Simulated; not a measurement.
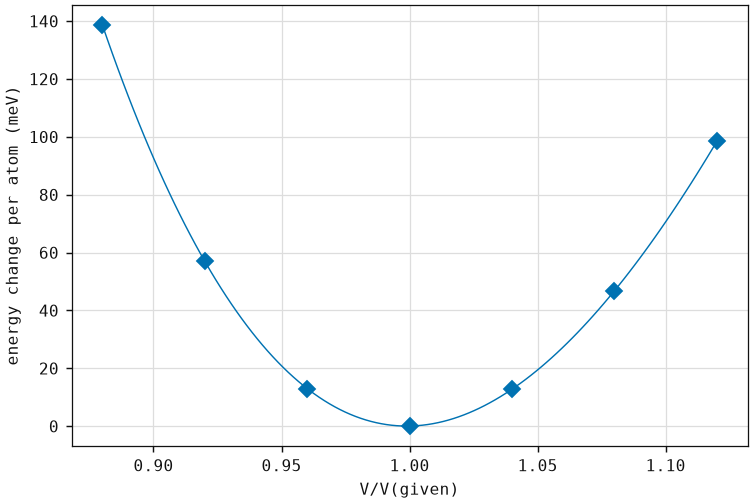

The figure shows the energy change per atom against V/V(given).

Calculation: plane-wave DFT, scalar-relativistic PAW made under PBE with cores redone for the functional, no dispersion; the given relaxed cell is scaled uniformly, energy at zero smearing counts from the unscaled cell, pressure at the given Fermi-Dirac smearing is positive in compression. Level: r2SCAN, no spin polarisation.

### For which of these solids was it computed?
A. Rb, Fd-3m (No. 227), 141.8 Å³/atom
B. V, Fm-3m (No. 225), 13.7 Å³/atom
C. Cd, Pm-3m (No. 221), 25.4 Å³/atom
D. Ta, Fm-3m (No. 225), 18.6 Å³/atom

B, V: energy change per atom from 0 meV to 139 meV, V0 13.72 Å³/atom, B0 188 GPa. The others give: Ta, energy change per atom from 0 meV to 201 meV, V0 18.62 Å³/atom, B0 198 GPa; Cd, energy change per atom from 0.00 meV to 60.56 meV, V0 25.51 Å³/atom, B0 37.5 GPa; Rb, energy change per atom from 0.00 meV to 6.46 meV, V0 142.5 Å³/atom, B0 0.784 GPa.

Cost: 28 timed runs behind this (r2SCAN equation of state) took 3.1 to 36 s of wall time each (median 5.5 s), on one thread of Intel Xeon Platinum 8259CL (Skylake/Cascade Lake). The hosts were shared, so the times are rough. The program was a development build.
